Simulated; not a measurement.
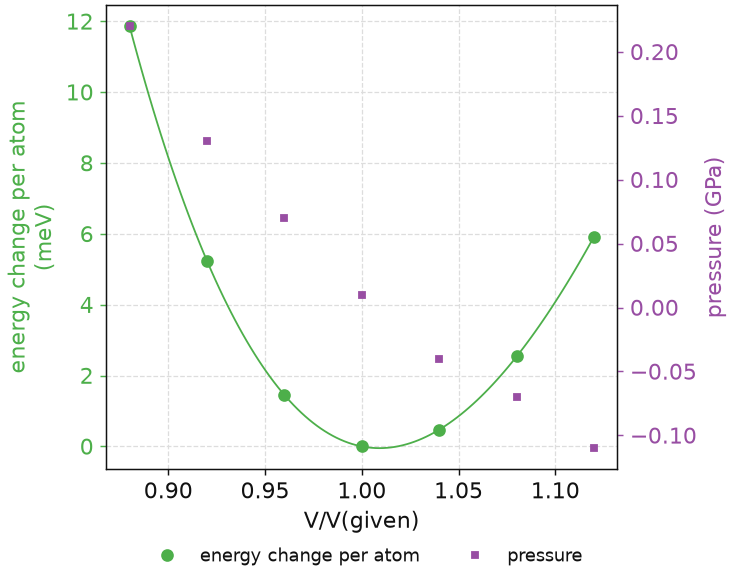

The plot gives the computed energy change per atom and pressure against V/V(given) for Cs, space group Pm-3m (No. 221).

Starting cell:
```xyz
1
Lattice="5.2289 0.0000 0.0000 0.0000 5.2289 0.0000 0.0000 0.0000 5.2289" Properties=species:S:1:pos:R:3 pbc="T T T"
Cs    0.0000    0.0000    0.0000
```

Calculation: plane-wave DFT, scalar-relativistic PAW made under PBE with cores redone for the functional, no dispersion; the given relaxed cell is scaled uniformly, energy at zero smearing counts from the unscaled cell, pressure at the given Fermi-Dirac smearing is positive in compression. Level: RPBE, no spin polarisation.

```json
{"setting": "wave cutoff", "value": "420 eV"}
{"setting": "smearing width", "value": "0.1 eV"}
{"setting": "k mesh", "value": "7×7×7"}
```

V(given) is 142.97 Å³/atom.

**How stiff is the solid, and where is its volume at rest?**

A third-order Birch–Murnaghan fit gives V0 = 144.27 Å³/atom, B0 = 1.3 GPa and B′ = 3.8.

**How does the pressure vary with V/V(given)?**

It falls from 0.22 GPa at V/V(given) 0.88 to −0.11 GPa at 1.12, and changes sign near 1.01.

Cost: 7 timed runs behind this (RPBE equation of state) needed 0.73 to 1.2 s of wall time each (median 0.75 s), on 2 threads of Arm Neoverse V2. Launch command: `dft run input.yaml --threads 2 --pin off --max-ram 5120MiB --backend cpu --events-out ev --progress --plain --runs-dir out`. The hosts were shared, so the times are rough. The program was a development build.
